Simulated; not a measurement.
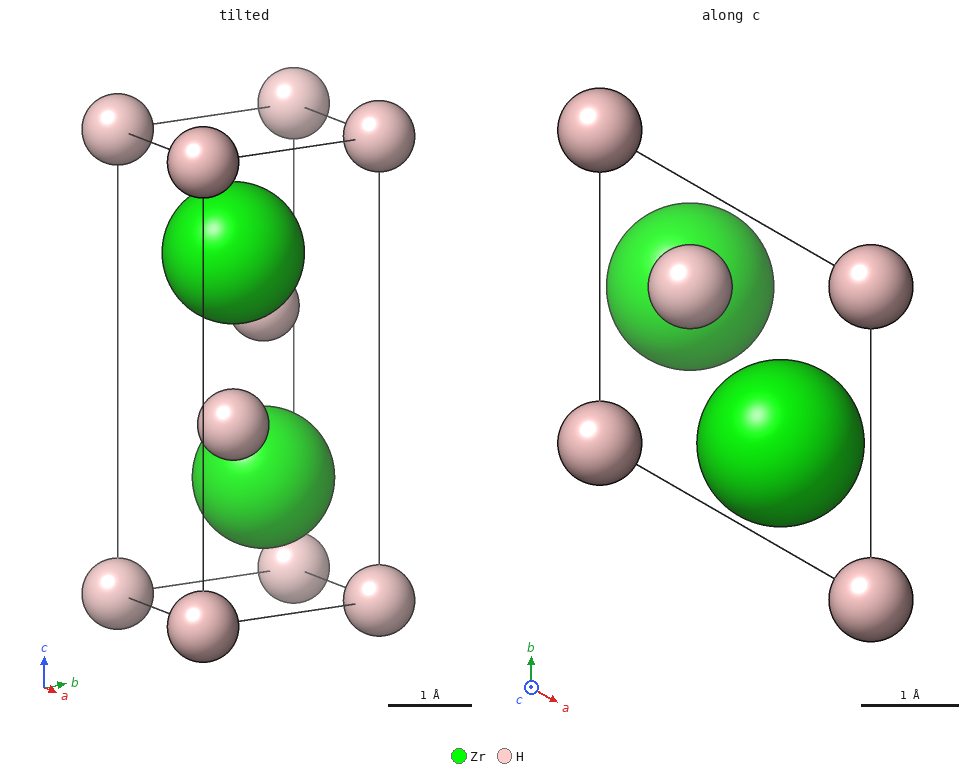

Crystal structure, spheres-only style, seen slightly off an axis and along the c axis. Lines trace the edges of the conventional unit cell. Cell: a = 3.25 Å, b = 3.25 Å, c = 5.71 Å, α = 90.00°, β = 90.00°, γ = 120.00°.

Origin of the cell: a structure type filled with these elements by a generator (whether the compound takes this form wasn't checked). Earlier steps of the study may have refined or changed the cell and positions. It went into a calculation with the program.

> What structure is drawn here?

The material is Zr$_{2}$H$_{3}$. Space group: P-3m1 (No. 164). Lattice: primitive hexagonal. Counting shared atoms by their share gives 2 Zr, 3 H, or 5 atoms. The neighbours of Zr are seven H at about 2.1 to 2.3 Å. H takes two kinds of site: 1a with six Zr in an octahedral arrangement at about 2.3 Å; 2d with four Zr in a distorted tetrahedral arrangement at about 2.1 Å. Some metal-metal contacts may not be counted.

Electronic-structure method: DFT r2SCAN, scalar-relativistic, plane waves, PAW. Parameters: an energy cutoff of 500 eV, k-grid 12×12×8, Gaussian smearing of 0.1 eV, no spin polarisation.

> How large a gap does the method give, if there is one?

No gap: in this calculation bands cross the Fermi level.

> What charge does Bader's analysis assign to each element?

Zr +1.19 e; H -0.79 e.

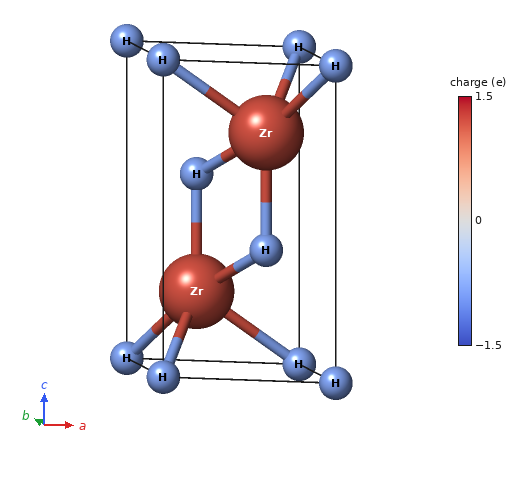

The atoms coloured by those charges. The run's cell of 5 atoms is drawn.

> Has the structure come to rest?

No. The largest force is 0.02 eV/Å. The pressure is -0.5 GPa, so the cell would contract.

The r2SCAN single point behind this (5 atoms in its input) took 58 s of wall time on one thread of Intel Xeon Platinum 8488C (Sapphire Rapids), with a peak memory of 0.63 GiB. Launch command: `dft run input.yaml --threads 1 --pin off --max-ram 2560MiB --backend cpu --events-out ev --progress --plain --runs-dir out`. The host was shared, and the program was a development build.
